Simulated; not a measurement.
System: Li₃Sb.

How it was computed, with an electronic-structure code: relaxed lattice of one prototype by several density functionals, zero stress, symmetry kept, spin-unpolarised plane waves.

```tsv
setting	value
prototype	cubic alkali pnictide (D0_3 / full Heusler)
atoms in cell	4
periodic directions	3
```

Predict the volume per atom by functional. The cases: LDA; r2SCAN; PBEsol; PBE; HSE06.

The least value, 16.236 Å³, is that of LDA, and the largest, 17.553 Å³, that of PBE.

```json
{"functional": "LDA", "volume per atom (Å³)": "16.236", "lattice constant a (Å)": "6.381"}
{"functional": "r2SCAN", "volume per atom (Å³)": "17.510", "lattice constant a (Å)": "6.543"}
{"functional": "PBEsol", "volume per atom (Å³)": "17.070", "lattice constant a (Å)": "6.488"}
{"functional": "PBE", "volume per atom (Å³)": "17.553", "lattice constant a (Å)": "6.549"}
{"functional": "HSE06", "volume per atom (Å³)": "17.300", "lattice constant a (Å)": "6.517"}
```

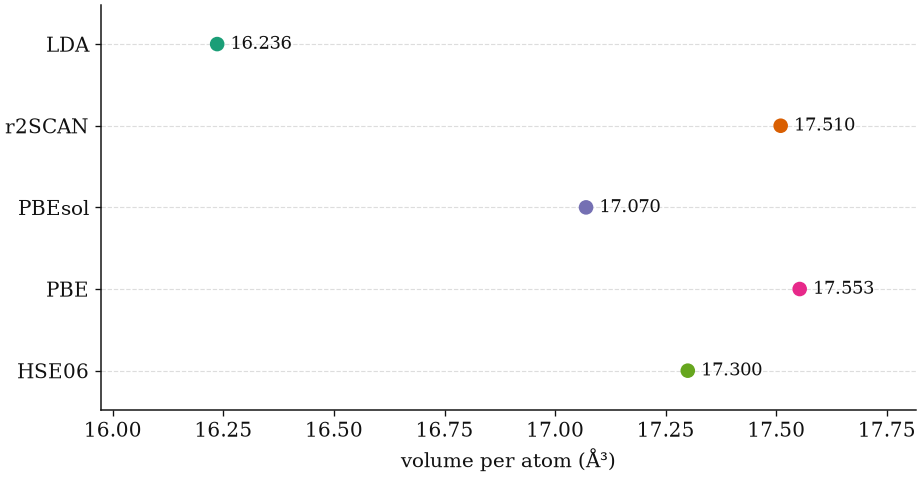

Time and hardware: 5 timed runs behind this (inputs of 4 atoms) took 2.6 to 35 s of wall time each (median 3.1 s), on 2 threads of Arm Neoverse V1. For example: PBEsol relaxation, 2.6 s; HSE06 relaxation, 35 s. The times give a sense of scale, and aren't a controlled comparison. The hosts were shared, and the program was a development build.
